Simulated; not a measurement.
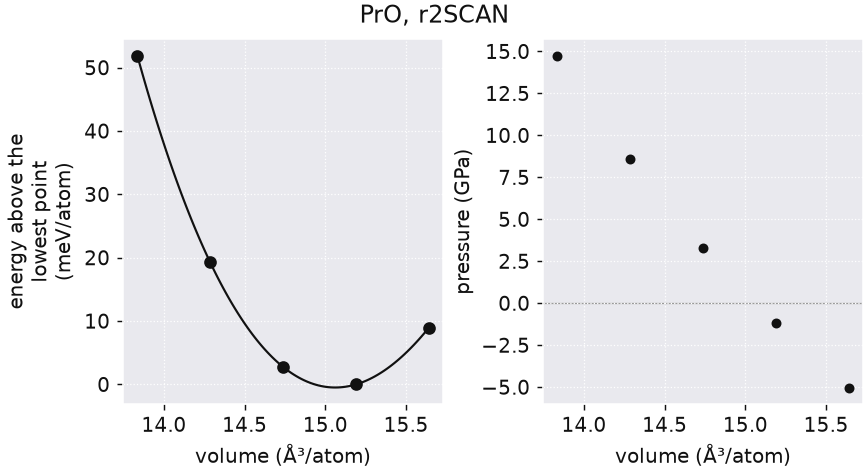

The picture above shows the energy above the lowest point and pressure against volume for PrO, space group Fm-3m (No. 225) (one of a set of cubic test structures, which need not be the stable phase).

Computed with a development build: equation of state of a cubic crystal from periodic Kohn-Sham density functional theory without spin, third-order Birch-Murnaghan fit to the free energies; pressure of the converged LAPW basis. Level: r2SCAN.

| setting | value |
| --- | --- |
| structure type | rock salt |
| atoms in cell | 2 |
| space group number | 225 |
| lattice centring | face-centred primitive |
| k mesh | 12×12×12 |
| occupation method | Fermi–Dirac |
| occupation width | 0.1 eV |
| datasets | all-electron LAPW |
| density tolerance | 1e−09 eV |
| bands | 29 |
| dirac inner shells | no |
| nucleus | point |
| search for lower states | default |

The numbers behind the figure:

```
volume (Å³/atom)  energy above the lowest point (meV/atom)  pressure (GPa)
           13.84                                      51.9            14.7
           14.29                                      19.3             8.6
           14.74                                       2.8             3.3
           15.19                                       0.0            -1.2
           15.64                                       8.9            -5.0
```

Caveats: open f shell treated without spin; open f shell, state may not be the lowest.
